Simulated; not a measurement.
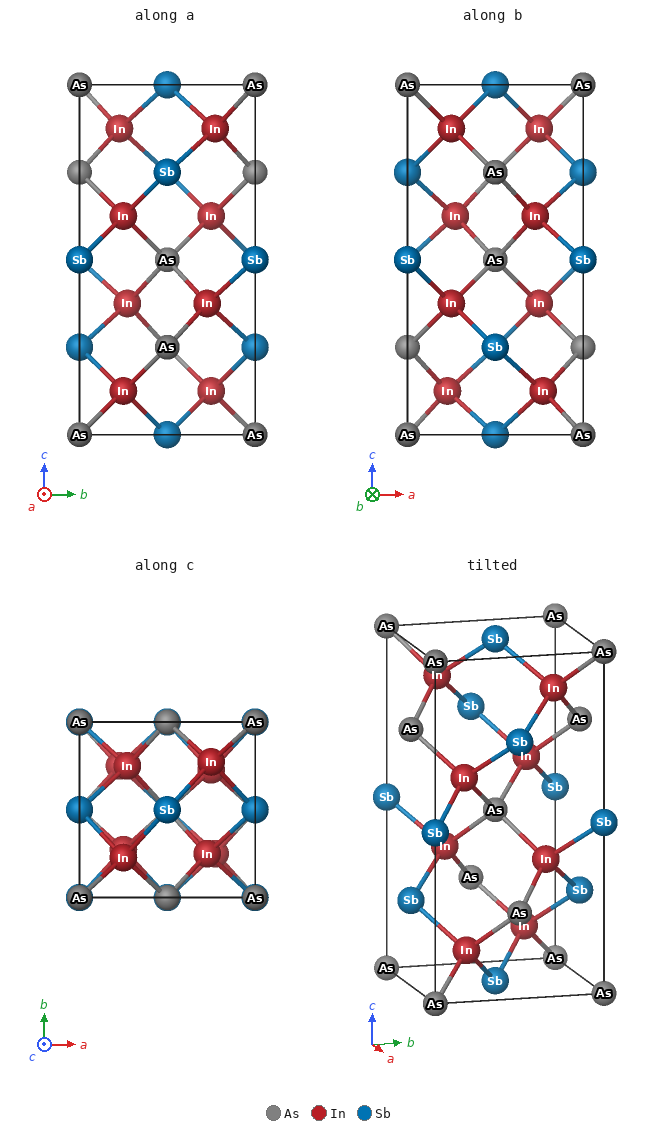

An orthographic ball-and-stick view of the structure, along the a axis, along the b axis, along the c axis and slightly off an axis. The edges of the conventional unit cell are marked.

Lattice parameters: a = 6.3381 Å, b = 6.3381 Å, c = 12.6305 Å, α = 90.000°, β = 90.000°, γ = 90.000°.

Question: Record the structure as a CIF with its space group and independent sites, with free fractional coordinates to two decimals.

Answer:
```cif
data_structure
_symmetry_space_group_name_H-M 'I -4 2 d'
_symmetry_Int_Tables_number 122
_cell_length_a 6.3381
_cell_length_b 6.3381
_cell_length_c 12.6305
_cell_angle_alpha 90.000
_cell_angle_beta 90.000
_cell_angle_gamma 90.000
_cell_volume 507.38
loop_
_atom_site_label
_atom_site_type_symbol
_atom_site_symmetry_multiplicity
_atom_site_Wyckoff_symbol
_atom_site_fract_x
_atom_site_fract_y
_atom_site_fract_z
_atom_site_occupancy
As1 As 4 a 0.00 0.50 0.25 1
In1 In 8 d 0.77 0.25 0.1250 1
Sb1 Sb 4 b 0.50 0.00 0.25 1
```

The structure comes from a structure type filled with these elements by a generator (whether the compound takes this form wasn't checked). It is drawn as it came out of a relaxation with the program, DFT, r2SCAN, plane waves, PAW.

Timing: the r2SCAN relaxation behind this (8 atoms in its input) took 1.8 min of wall time on 4 threads of Arm Neoverse V2, with a peak memory of 1.7 GiB. The command was `dft run input.yaml --threads 4 --pin off --max-ram 6451MiB --backend cpu --events-out ev --progress --plain --runs-dir out`. The host was shared, and the program was a development build.
